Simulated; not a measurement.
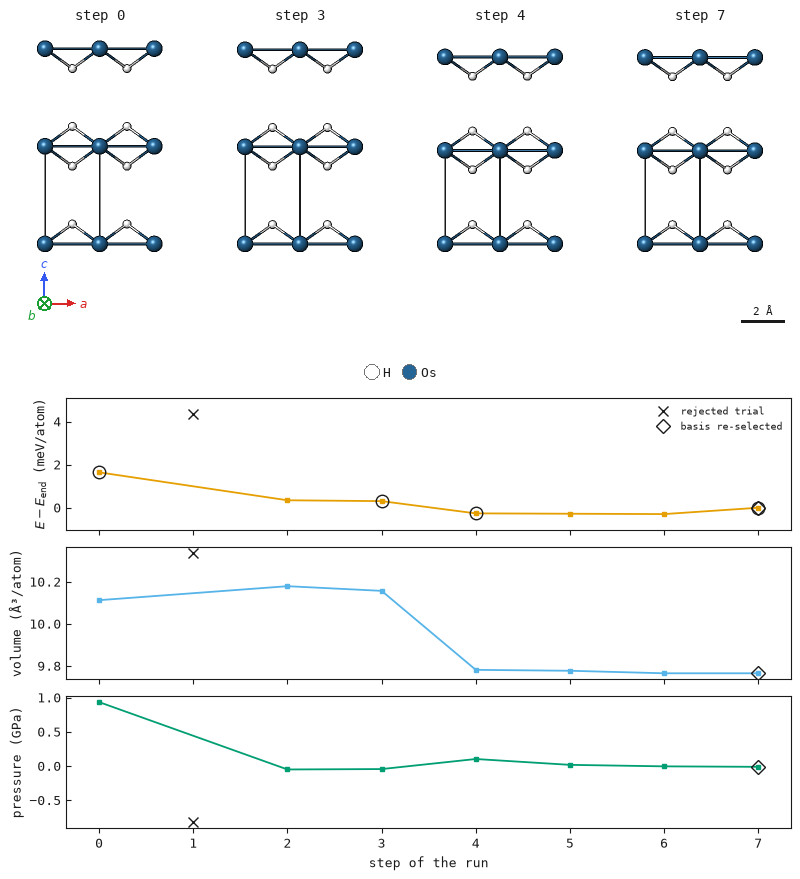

Frames of a relaxation of crystalline H2Os (a generated structure, set up in P4/mmm), marked on the history of the run. A ball-and-stick model of the cell of the calculation, repeated 2 × 1 × 2 with one cell outlined, seen along the b axis.

Computed with DFT PBE, scalar-relativistic, plane waves, PAW.

Input
```yaml
crystal:
  lattice:
    - [2.5699193385, 0.0, 0.0]
    - [0.0, 2.5699193385, 0.0]
    - [0.0, 0.0, 4.5936249678]
  atoms:
    - { symbol: H, position: [0.5, 0.5, 0.2037238514] }
    - { symbol: H, position: [0.5, 0.5, 0.7962761486] }
    - { symbol: Os, position: [0.0, 0.0, 0.0] }
basis:
  ecutwfc: 420
kpoints:
  mp_grid: { grid: [18, 18, 10] }
hamiltonian:
  xc: pbe
scf:
  occupations: { method: gaussian, width: 0.1 }
output:
  forces: true
  stress: true
  eigenvalues: true
relax:
  adjacent_minimum: "off"
  f_tol: 0.01
  max_steps: 80
  cell: { stress_tol: 0.05 }
```

Launched with:
```bash
dft run input.yaml --threads 1 --pin off --max-ram 2560MiB --backend cpu --events-out ev --progress --plain --runs-dir out
```

Q: Describe the path.

A: Over 5 accepted moves (7 points after the start) the energy falls by 1.6 meV per atom. Largest force component: 0.089 eV/Å at the start, 0.00034 eV/Å at the end. Pressure: 0.93 GPa at the start and −0.01 GPa at the end. The line search rejected the trial step at point 1 of the run, counted from 0. At 1 point the geometry stayed and the basis and grid were re-selected for the new cell (energy shift of 0.3 meV per atom at most each time). The largest moves relative to the cell, 0.012 Å, are those of H1 and H2. H2 goes along −c. Os stays in place. The drawn cell changes as follows: a = b 2.570 → 2.584 Å (+0.6 %), c 4.594 → 4.387 Å (−4.5 %); the volume changes by −3.4 %. Some distances before and after: Os3–Os3 2.570 → 2.584 Å, H1–Os3 2.044 → 2.040 Å. The space group stays P4/mmm (No. 123). The run took 51 s on 1 thread of Arm Neoverse V2, with other jobs on the host, peak memory 0.41 GiB. Energy changes below include the shifts from bases selected anew. From step 0 to 3: H atoms move most (0.02 Å), volume +0.4 %, energy −1.3 meV per atom. From step 3 to 4: H atoms move most (0.03 Å), volume −3.7 %, energy −0.6 meV per atom. From step 4 to 7: volume −0.2 %, energy +0.3 meV per atom.
